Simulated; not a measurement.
**What a change does: single-point calculation on MgZnO₂**

System: MgZnO₂ (R-3m, 4 atoms in the cell).
Method of the first run: DFT, PBE, plane waves, PAW, no spin polarisation.

The structure was built on a prototype by a generator; it need not be a known phase. The geometry comes from this level: r2SCAN. Text and figures count atoms from 1; the logs count them from 0 in places.

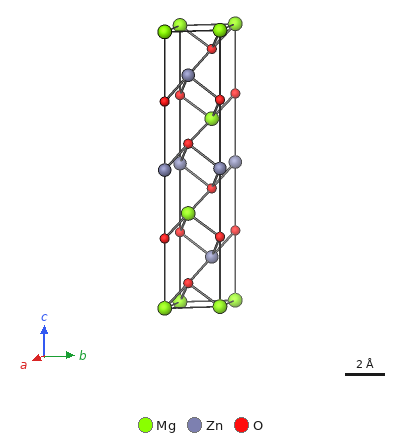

Fig. 1: The input geometry (ball-and-stick view of the cell 3 times as large as that of the calculation, set on its symmetry axes, seen slightly off an axis). An atom can appear more than once, as a periodic image. Near neighbours in the periodic cell (some may lie outside the picture): Mg has 6 O at 2.10 Å; Zn has 6 O at 2.14 Å; O has 3 Mg at 2.10 Å and 3 Zn at 2.14 Å.

## The input, the first run
```yaml
crystal:
  lattice:
    - [1.5003450392, 0.8662246123, 4.8749655303]
    - [-1.5003450392, 0.8662246123, 4.8749655303]
    - [0.0, -1.7324492245, 4.8749655303]
  atoms:
    - { symbol: Mg, position: [1.0, 0.0, 0.0] }
    - { symbol: Zn, position: [0.5, 0.5, 0.5] }
    - { symbol: O, position: [0.2522541059, 0.2522541059, 0.2522541059] }
    - { symbol: O, position: [0.7477458941, 0.7477458941, 0.7477458941] }
kpoints:
  mp_grid: { grid: [6, 6, 6] }
hamiltonian:
  xc: pbe
scf:
  occupations: { method: fixed }
  n_extra_bands: 5
output:
  forces: true
  stress: true
  eigenvalues: true
basis:
  xc_grid: 1
```

Command:
```bash
dft run input.yaml --threads 4 --pin off --max-ram 3686MiB --backend cpu --events-out ev --progress --plain --runs-dir out
```

Hardware: 4 threads of Arm Neoverse V1, 112 GiB of memory available, shared host.

## Output, shortened to warnings, some set-up lines, iterations and results (the first run)
```
Basis set: ecut = 420 eV, 707 PW (Γ), FFT grids on a1−a3, a2−a3, a3
Symmetry: 12 space group operations
k-points: 32 of 216
Initial density: superposition of atomic densities (neutral atoms: chi_scale 0, normalization atom), corrected by the library's trained network
[...]
SCF iter   1: F=—  HF=-6380.660545 eV  |F-HF|=—  |Δ(HF+E_count)|=         —  Δρ=8.50e-4  dr2=1.48e-4  ethr=1.77e-3  ⟨swp⟩=4.9  Hψ=2987  notcnv=0  defer=93
SCF iter   2: F=—  HF=-6380.660623 eV  |F-HF|=—  |Δ(HF+E_count)|=   7.80e-5  Δρ=5.46e-4  dr2=4.47e-5  ethr=4.35e-7  ⟨swp⟩=2.2  Hψ=1570  notcnv=0  defer=96
SCF iter   3: F=—  HF=-6380.660670 eV  |F-HF|=—  |Δ(HF+E_count)|=   4.67e-5  Δρ=2.38e-4  dr2=8.47e-6  ethr=1.32e-7  ⟨swp⟩=2.0  Hψ=1015  notcnv=0  defer=75
SCF iter   4: F=—  HF=-6380.660696 eV  |F-HF|=—  |Δ(HF+E_count)|=   2.62e-5  Δρ=1.10e-4  dr2=1.62e-6  ethr=2.49e-8  ⟨swp⟩=2.0  Hψ=1024  notcnv=0  defer=84
SCF iter   5: F=-6380.660702 eV  HF=-6380.660702 eV  |F-HF|=2.66e-7  |Δ(HF+E_count)|=   5.66e-6  Δρ=3.04e-5  dr2=9.48e-8  ethr=4.76e-9  ⟨swp⟩=2.0  Hψ=1070  notcnv=0  defer=91
SCF iter   6: F=-6380.660702 eV  HF=-6380.660702 eV  |F-HF|=4.39e-9  |Δ(HF+E_count)|=   2.93e-7  Δρ=1.02e-5  dr2=1.10e-8  ethr=2.79e-10  ⟨swp⟩=7.4  Hψ=3608  notcnv=0
SCF 1 converged in 6 iterations: F = -6380.660702 eV  dr2 = 1.10e-8
SCF converged after 6 iterations
Free energy (F): -6380.660702 eV
Harris-Foulkes:  -6380.660702 eV  (|F-HF|=4.39e-9)
Internal energy: -6380.660702 eV  (E = F + TS)
E sigma→0 (E₀):  -6380.660702 eV
Fermi energy:    9.238868 eV
--- Per-component energies (eV) ---
  E_band       = -208.981649
  E_kinetic    = 563.053478
  E_local      = -3309.495654  (includes V_loc(G=0)·N_el)
  E_nonlocal   = 812.763402
  E_hartree    = 1255.790104
  E_xc         = -315.530746
  E_vxc        = -280.339015  (∫ρ·V_xc dr)
  E_paw        = -2442.754611  (= ΣΔE_a)
  E_vpaw       = -506.545787  (= ΣTr[D̂ρ^β])
  E_aug_tail   = 0.004566  (compensation charges beyond the density's cutoff)
  E_ewald      = -2944.491241
  E_smearing   = -0.000000  (= −TS)
  E_closure    = -0.000000  (closes the sum)
  Σ components = -6380.660702   (vs F -6380.660702, Δ=0.00e0)
--- Forces (eV/Å), atoms counted from 1 ---
  atom   1  Mg     0.00000000     0.00000000    -0.00000000
  atom   2  Zn     0.00000000     0.00000000     0.00000000
  atom   3  O      0.00000000     0.00000000     0.12103417
  atom   4  O      0.00000000    -0.00000000    -0.12103417
  max |Σ_I F_I| component: 4.16e-17 eV/Å
--- Stress (GPa, compression-positive) ---
        6.910347       0.000000       0.000000
        0.000000       6.910347      -0.000000
        0.000000      -0.000000       6.481680
  P = ⅓ Tr σ = 6.7675 GPa (67.675 kbar)
```

The input of the second run differs as follows (lines with − go, lines with + come):
```diff
+  max_iter: 79
-  xc_grid: 1
+  ecutrho_ratio: 8
```

Predict how the results change.

The energy doesn't change within 0.01 meV per atom. The number of SCF iterations is the same.

## Output, shortened to warnings, some set-up lines, iterations and results (the second run)
```
Basis set: ecut = 420 eV, 707 PW (Γ), FFT grids on a1−a3, a2−a3, a3, exchange–correlation on 60×60×100 points (8 copies of the dense FFT grid, shifted against one another)
Symmetry: 12 space group operations
k-points: 32 of 216
Initial density: superposition of atomic densities (neutral atoms: chi_scale 0, normalization atom), corrected by the library's trained network
[...]
SCF iter   1: F=—  HF=-6380.660575 eV  |F-HF|=—  |Δ(HF+E_count)|=         —  Δρ=8.77e-4  dr2=1.48e-4  ethr=1.77e-3  ⟨swp⟩=4.9  Hψ=2987  notcnv=0  defer=93
SCF iter   2: F=—  HF=-6380.660622 eV  |F-HF|=—  |Δ(HF+E_count)|=   4.73e-5  Δρ=5.56e-4  dr2=4.48e-5  ethr=4.36e-7  ⟨swp⟩=2.2  Hψ=1569  notcnv=0  defer=96
SCF iter   3: F=—  HF=-6380.660668 eV  |F-HF|=—  |Δ(HF+E_count)|=   4.57e-5  Δρ=2.46e-4  dr2=8.52e-6  ethr=1.32e-7  ⟨swp⟩=2.0  Hψ=1015  notcnv=0  defer=75
SCF iter   4: F=—  HF=-6380.660691 eV  |F-HF|=—  |Δ(HF+E_count)|=   2.33e-5  Δρ=1.14e-4  dr2=1.63e-6  ethr=2.51e-8  ⟨swp⟩=2.0  Hψ=1024  notcnv=0  defer=83
SCF iter   5: F=-6380.660696 eV  HF=-6380.660696 eV  |F-HF|=2.33e-7  |Δ(HF+E_count)|=   5.03e-6  Δρ=3.09e-5  dr2=9.45e-8  ethr=4.79e-9  ⟨swp⟩=2.0  Hψ=1070  notcnv=0  defer=91
SCF iter   6: F=-6380.660696 eV  HF=-6380.660696 eV  |F-HF|=2.75e-9  |Δ(HF+E_count)|=   2.61e-7  Δρ=1.03e-5  dr2=1.11e-8  ethr=2.78e-10  ⟨swp⟩=7.5  Hψ=3618  notcnv=0
SCF 1 converged in 6 iterations: F = -6380.660696 eV  dr2 = 1.11e-8
SCF converged after 6 iterations
Free energy (F): -6380.660696 eV
Harris-Foulkes:  -6380.660696 eV  (|F-HF|=2.75e-9)
Internal energy: -6380.660696 eV  (E = F + TS)
E sigma→0 (E₀):  -6380.660696 eV
Fermi energy:    9.238859 eV
--- Per-component energies (eV) ---
  E_band       = -208.981544
  E_kinetic    = 563.053306
  E_local      = -3309.491433  (includes V_loc(G=0)·N_el)
  E_nonlocal   = 812.763511
  E_hartree    = 1255.790169
  E_xc         = -315.530707
  E_vxc        = -280.338931  (∫ρ·V_xc dr)
  E_paw        = -2442.754593  (= ΣΔE_a)
  E_vpaw       = -506.545731  (= ΣTr[D̂ρ^β])
  E_aug_tail   = 0.000292  (compensation charges beyond the density's cutoff)
  E_ewald      = -2944.491241
  E_smearing   = -0.000000  (= −TS)
  E_closure    = 0.000000  (closes the sum)
  Σ components = -6380.660696   (vs F -6380.660696, Δ=0.00e0)
--- Forces (eV/Å), atoms counted from 1 ---
  atom   1  Mg     0.00000000    -0.00000000    -0.00000000
  atom   2  Zn     0.00000000     0.00000000    -0.00000000
  atom   3  O     -0.00000000     0.00000000     0.12110204
  atom   4  O      0.00000000    -0.00000000    -0.12110204
  max |Σ_I F_I| component: 1.39e-17 eV/Å
--- Stress (GPa, compression-positive) ---
        6.910563       0.000000       0.000000
        0.000000       6.910563      -0.000000
        0.000000      -0.000000       6.481378
  P = ⅓ Tr σ = 6.7675 GPa (67.675 kbar)
```

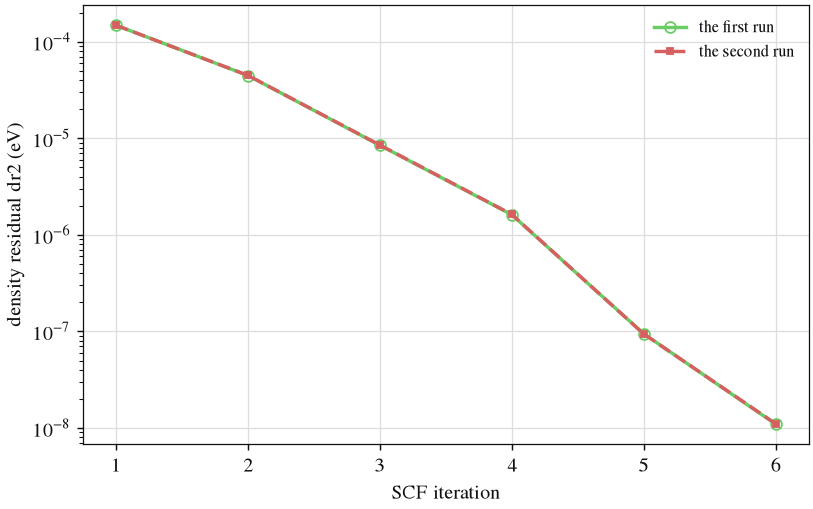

Fig. 2: Convergence of the two runs: density residual dr2 against the SCF iteration. The first run takes 6 iterations in all, and the second run takes 6.

## The two runs side by side

| quantity | the first run | the second run |
| --- | --- | --- |
| outcome | converged | converged |
| free energy per atom (eV) | −1595.1652 | −1595.1652 |
| gap on the mesh (eV) | 2.68 | 2.68 |
| pressure (GPa) | 6.77 | 6.77 |
| largest force (eV/Å) | 0.121 | 0.121 |
| SCF iterations | 6 | 6 |
| irreducible k-points | 32 | 32 |
| plane waves at Γ | 707 | 707 |
| wall time (shared host) | 0.63 s | 0.69 s |

For both runs: The cell is under a pressure of 6.8 GPa at this level, so it is not at its equilibrium volume.
